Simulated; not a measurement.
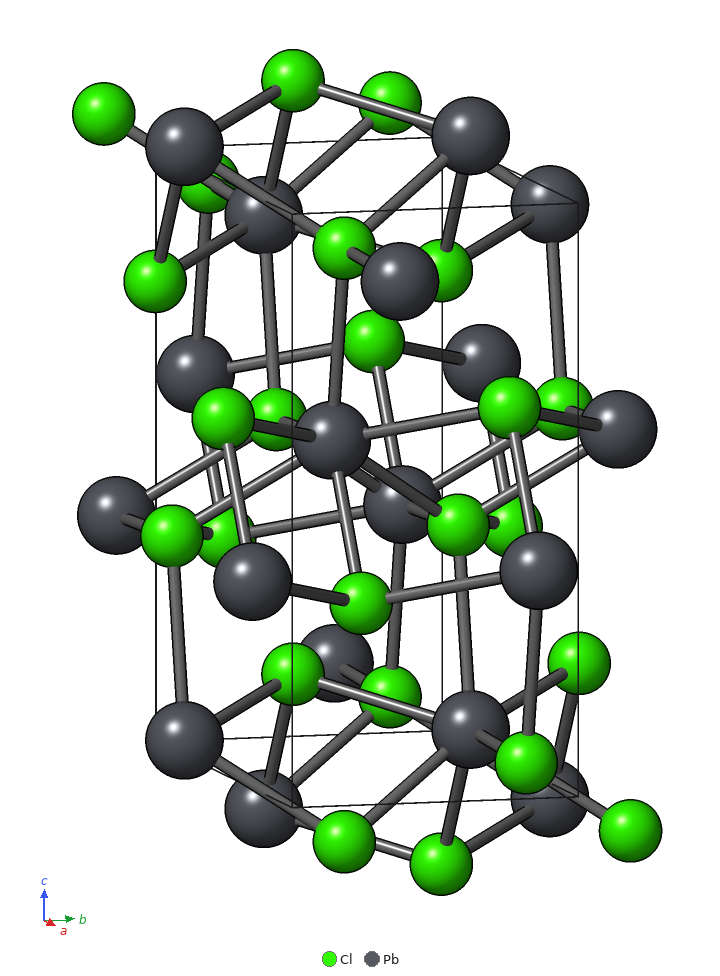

This ball-and-stick model is shown slightly off an axis. The wireframe shows the conventional unit cell. Every bond is drawn to its end, so some atoms lie outside the box. Cell: a = 7.71 Å, b = 4.53 Å, c = 9.12 Å, α = 90.00°, β = 90.00°, γ = 90.00°.

Shown is a generated cell, made by putting these elements into a known structure type (the compound may or may not exist in this form), as it stood before any relaxation. The program was used for an electronic-structure calculation on it.

Question: Explain the picture.

Answer: The solid is PbCl2. The lattice is primitive orthorhombic and the space group Pnma (No. 62). The cell has 12 atoms, namely 4 Pb, 8 Cl. Each Pb atom is coordinated by seven Cl at about 2.8 to 3.1 Å. Cl takes two kinds of site: 4c with four Pb in a distorted tetrahedral arrangement at about 2.9 to 3.1 Å; 4c with three Pb in a trigonal pyramidal arrangement at about 2.8 to 3.1 Å. The bonds build a three-dimensional framework.

Level of theory and settings: DFT, PAW plane waves, PBEsol, an energy cutoff of 420 eV, k-points about 0.23 Å⁻¹ apart, Fermi-Dirac smearing of 0.021 eV, no spin polarisation.

Question: Classify it as metallic or gapped, with the value.

Answer: An insulator at this level, with a gap of 3.74 eV on the k-mesh.

Question: What net charge does each kind of atom have (Bader)?

Answer: Pb +1.28 e; Cl -0.64 e.

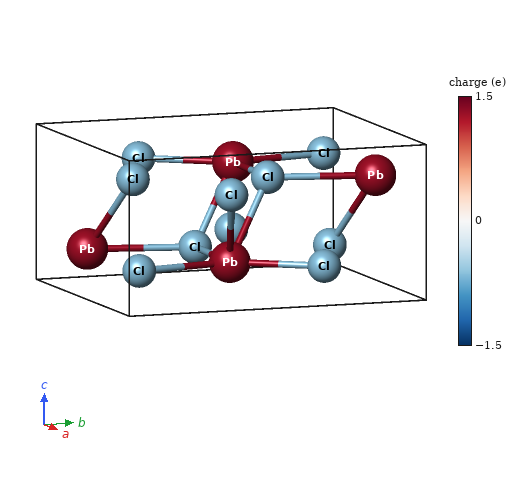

The atoms coloured by those charges. The run's cell of 12 atoms is drawn, so axes and origin can differ from the first picture.

Question: Is the structure relaxed at this level of theory?

Answer: No. The largest force is 0.16 eV/Å, on Cl. The pressure is -1.3 GPa, so the cell would contract.

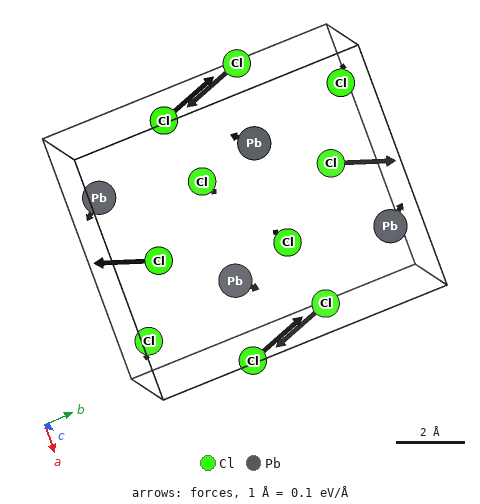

The forces as arrows. The run's cell of 12 atoms is drawn, so axes and origin can differ from the first picture.

Run time: the run behind this (12 atoms in its input) took 2 min (wall time) on one thread (processor not recorded). The program was a development build.
